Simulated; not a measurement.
This input was run:

```
crystal:
  lattice:
    - [0.0, 2.1662468748, 2.1662468748]
    - [2.1662468748, 0.0, 2.1662468748]
    - [2.1662468748, 2.1662468748, 0.0]
  atoms:
    - { symbol: Se, position: [0.0, 0.0, 0.0] }
kpoints:
  mp_grid: { grid: [16, 16, 16] }
  band_path:
    path:
      - [0.0, 0.0, 0.0]
      - [0.5, 0.0, 0.5]
      - [0.625, 0.25, 0.625]
      - [0.375, 0.375, 0.75]
      - [0.0, 0.0, 0.0]
      - [0.5, 0.5, 0.5]
      - [0.5, 0.25, 0.75]
      - [0.5, 0.0, 0.5]
    npoints: 8
scf:
  occupations: { method: fermi_dirac, width: 0.03 }
hamiltonian:
  xc: pbe
  pseudopotentials: { kind: paw }
output:
  forces: true
  stress: true
  eigenvalues: true
  efg: { contact_densities: true }
  populations: true
  bader: true
  dos: { projected: true, de: 0.2, e_range: [-14, 8] }
```

What does the calculation give for the electronic structure? The path is Γ–X–U–K–Γ–L–W–X.

A metal: 3 bands cross the Fermi level along this path. The density of states at the Fermi level is about 0.89 per eV and cell (mean within 0.25 eV). By projected weight, the states within 0.3 eV of the Fermi level are Se 4p almost alone.

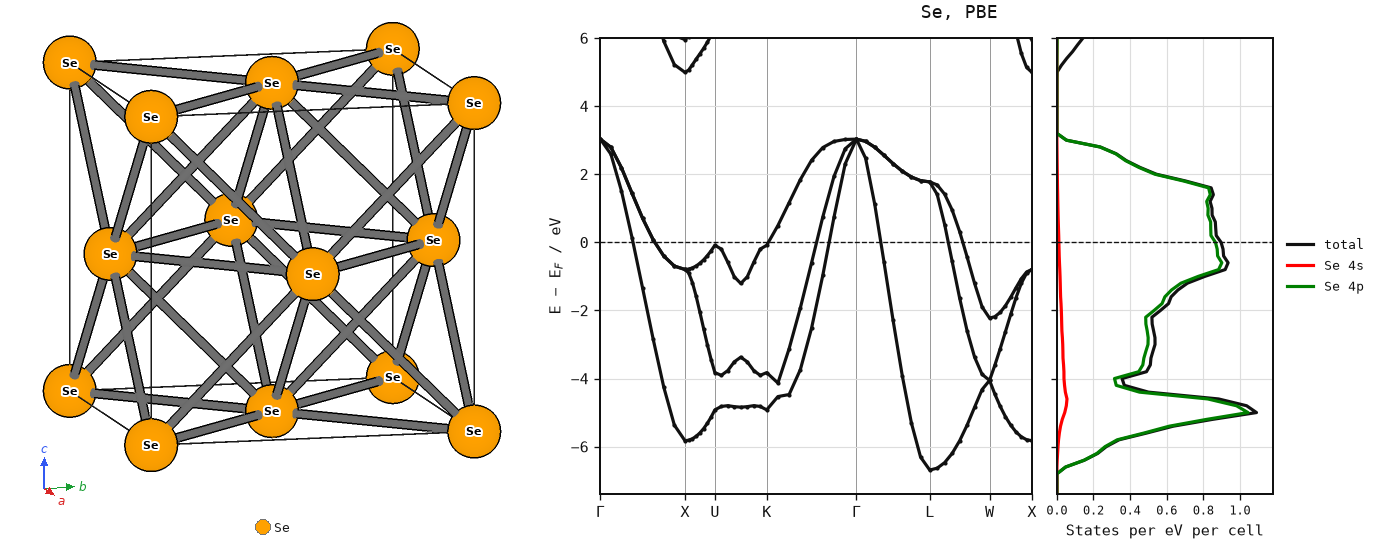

Band structure and density of states, beside the structure. Energies are counted from the Fermi level. The path runs straight from each named point to the next. The partial curves are projected on Löwdin-orthogonalised atomic shells.

Cost: the calculation behind this took 4.7 s of wall time on one thread (processor not recorded). The program was a development build.
